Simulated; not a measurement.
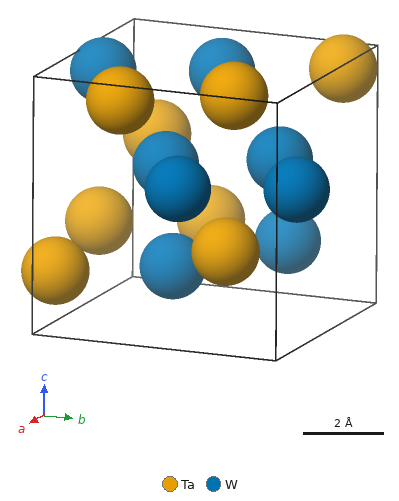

Starting frame of a dynamics run of an amorphous cell of composition TaW (16 atoms in the cell). Style: spheres-only. Shown: the simulation cell, slightly off an axis.

All numbers below come from DFT PBEsol, scalar-relativistic, plane waves, PAW.

The input:
```yaml
crystal:
  lattice:
    - [6.447224, -0.026037, -0.049821]
    - [-0.026037, 6.636953, -0.02161]
    - [-0.049821, -0.02161, 6.6608]
  atoms:
    - { symbol: Ta, position: [0.0676762522, 0.348297768, 0.273379201] }
    - { symbol: Ta, position: [0.8700991296, 0.3018845393, 0.9093558164] }
    - { symbol: Ta, position: [0.7228353719, 0.6775670027, 0.3283044838] }
    - { symbol: Ta, position: [0.686083658, 0.6934964024, 0.9267348746] }
    - { symbol: Ta, position: [0.1666605808, 0.1655926795, 0.6090356152] }
    - { symbol: Ta, position: [0.0919026215, 0.8966583589, 0.9197776338] }
    - { symbol: Ta, position: [0.4130528935, 0.0318735053, 0.3129182888] }
    - { symbol: Ta, position: [0.8455093911, 0.0303768151, 0.2158944724] }
    - { symbol: W, position: [0.2759006951, 0.4753823736, 0.9080948565] }
    - { symbol: W, position: [0.9826622332, 0.5868684956, 0.6207183516] }
    - { symbol: W, position: [0.1908858409, 0.7139524387, 0.2554340153] }
    - { symbol: W, position: [0.535726892, 0.3846833778, 0.2005085124] }
    - { symbol: W, position: [0.5724793899, 0.3687541432, 0.6020780256] }
    - { symbol: W, position: [0.4813905567, 0.0726395887, 0.915013483] }
    - { symbol: W, position: [0.7771726486, 0.9896111116, 0.6137992238] }
    - { symbol: W, position: [0.388463786, 0.7603662109, 0.6194572403] }
  symmetry: { detect: false }
basis:
  ecutwfc: 320
kpoints:
  mp_grid: { grid: [1, 1, 1], shift: [0.25, 0.25, 0.25] }
hamiltonian:
  xc: pbesol
scf:
  occupations: { method: fermi_dirac, width: 0.4515 }
  lower_state_search: "off"
  convergence: { dr2_threshold: 1.0e-06 }
output:
  forces: true
  stress: true
md:
  timestep: 3.0
  n_steps: 24
  ensemble: nvt_langevin
  friction: 0.03
  temperature: 5240.0
  initial_velocities: maxwell_boltzmann
  seed: 9658
```

Launched with:
```bash
dft run input.yaml --threads 2 --pin off --max-ram 5120MiB --backend cpu --events-out ev --progress --plain --runs-dir out
```

> What does the trajectory do?

The mean temperature in the second half is 4992 K (standard deviation 619 K). The potential energy still changes at the end, so equilibrium isn't shown. The potential energy in the second half lies on average 332 meV per atom above the first frame. The mean pressure there is 18.5 GPa. Root-mean-square distances from the starting positions over the second half, with the common drift of all atoms taken out: Ta 0.37 Å, W 0.30 Å. The run lasts only 72 fs, too short to tell vibration from diffusion.

Along the run (each row but the first and the last is the mean over the interval that it begins):

| time (fs) | potential energy (meV/atom) | T (K) | p (GPa) |
| --- | --- | --- | --- |
| 0.0 | 0.0 | 4912 | 6.4 |
| 9.0 | 30.3 | 4452 | 6.9 |
| 18.0 | 72.7 | 5470 | 9.1 |
| 27.0 | 125.0 | 4967 | 10.8 |
| 36.0 | 186.7 | 5424 | 13.7 |
| 45.0 | 275.4 | 5608 | 17.2 |
| 54.0 | 376.4 | 4890 | 20.1 |
| 63.0 | 448.0 | 4304 | 21.9 |
| 72.0 | 450.5 | 4224 | 21.9 |

The paths of the atoms:

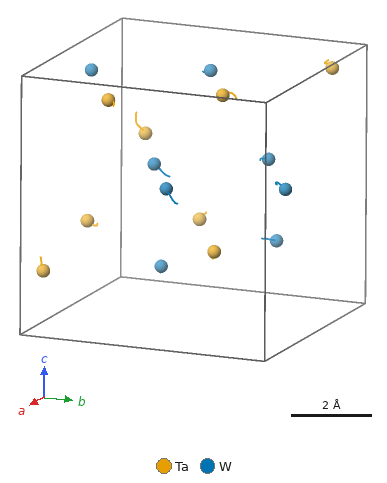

Limits of the set-up: the k-point mesh may be coarse for a cell with partly filled bands; the cutoff lies below the recommended one; the periodic images lie only 6.4 Å apart, so the values are limited by the cell's size.

Cost: 40 s on 2 threads of AMD EPYC 7R43 64-Core Processor (Zen 3), with other jobs on the host, peak memory 0.52 GiB.
